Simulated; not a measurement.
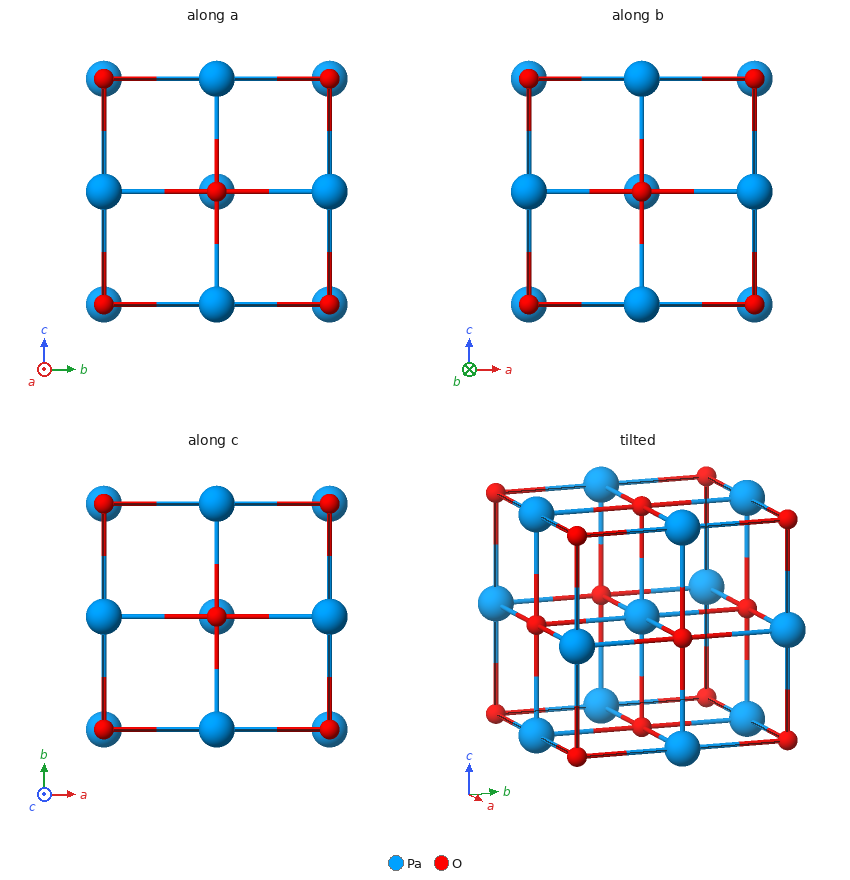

View along the a axis, along the b axis, along the c axis and slightly off an axis, drawn as a ball-and-stick model. The conventional unit cell is outlined; an atom on or near a face, edge or corner is repeated at each equivalent position.

Lattice parameters: a = 5.107 Å, b = 5.107 Å, c = 5.107 Å, α = 90.00°, β = 90.00°, γ = 90.00°.

Convert the drawing into a table of Wyckoff sites.

Space group Fm-3m (No. 225).
| atom | site | x | y | z |
| --- | --- | --- | --- | --- |
| Pa | 4b | 0.5000 | 0.0000 | 0.0000 |
| O | 4a | 0.0000 | 0.0000 | 0.0000 |

The structure comes from a structure type known for this compound. The cell was then strained or its atoms displaced on purpose. It was run through an electronic-structure code as a DFT input.

At this level of theory the cell isn't at rest (stretched, at -5 GPa), so its distances can differ from those at equilibrium, the more so the softer the solid.

Time and hardware: a run of the PBE+U single point with spin-orbit coupling behind this (2 atoms in its input) took 48 s (wall time) on 4 threads (processor not recorded). The program was a development build.
